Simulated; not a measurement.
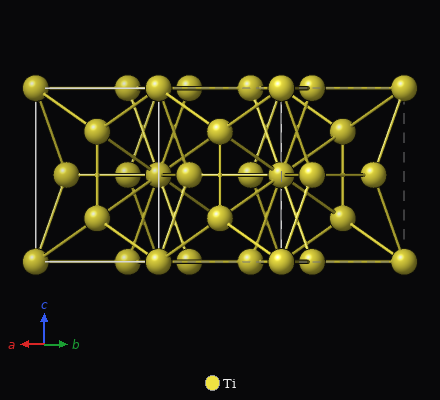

The structure, seen along [110]; the drawing may span several cells.

Given this structure, coordinates from a relaxation with DFT, RPBE, plane waves (420 eV) with PAW, scalar-relativistic; the starting structure was generated, so it need not be a known form of this composition, written in its standard cell:

Space group Pm-3n (No. 223). a = 5.250 Å, b = 5.250 Å, c = 5.250 Å, α = 90.00°, β = 90.00°, γ = 90.00°
| atom | site | symmetry | x | y | z |
| --- | --- | --- | --- | --- | --- |
| Ti | 2a | m-3. | 0.0000 | 0.0000 | 0.0000 |
| Ti | 6c | -4m.2 | 0.2500 | 0.0000 | 0.5000 |

**What does the kinematic electron diffraction pattern along [110] look like at 200 kV (B = 0.3 Å²)?**

The spots form a rectangular net whose two shortest vectors correspond to d = 3.71 Å and 2.63 Å, 90.0° apart. They are 1 -1 0 (itself too weak to see) and 0 0 2. The pattern has symmetry 2mm. A glide plane extinguishes reflections such as 1 -1 -1, 1 -1 1, 2 -2 -1; a screw axis and a glide plane both extinguish reflections such as 0 0 1, 0 0 3, 0 0 5; reflections such as 1 -1 0, 2 -2 0, 1 -1 -4 are allowed by the space group alone, but for these atoms absent or too weak to see.

Strongest reflections with d > 0.91 Å, one of each family (|F|² from tabulated Gaussian fits of the electron scattering factors, times a small damping for the curvature of the Ewald sphere):

```json
{"hkl": "0 0 2", "d (Å)": "2.625", "I (strongest = 100)": "100"}
{"hkl": "0 0 4", "d (Å)": "1.313", "I (strongest = 100)": "84"}
{"hkl": "1 -1 2", "d (Å)": "2.143", "I (strongest = 100)": "66"}
{"hkl": "2 -2 2", "d (Å)": "1.516", "I (strongest = 100)": "30"}
{"hkl": "4 -4 0", "d (Å)": "0.928", "I (strongest = 100)": "29"}
{"hkl": "3 -3 2", "d (Å)": "1.119", "I (strongest = 100)": "13"}
```

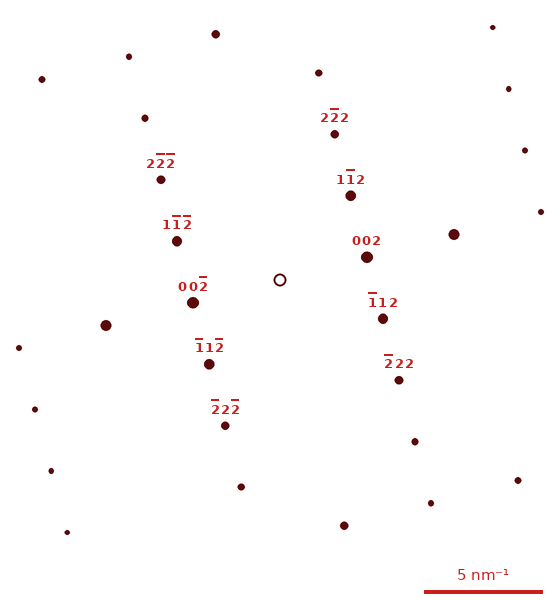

Calculated pattern, seen from the source side with [110] pointing towards the source.

The RPBE relaxation behind this (8 atoms in its input) took 7.2 s (wall time) on 4 threads of Arm Neoverse V1, with a peak memory of 0.52 GiB. Command: `dft run input.yaml --threads 4 --pin off --max-ram 8192MiB --backend cpu --events-out ev --progress --plain --runs-dir out`. The host was shared with other jobs. The program was a development build.
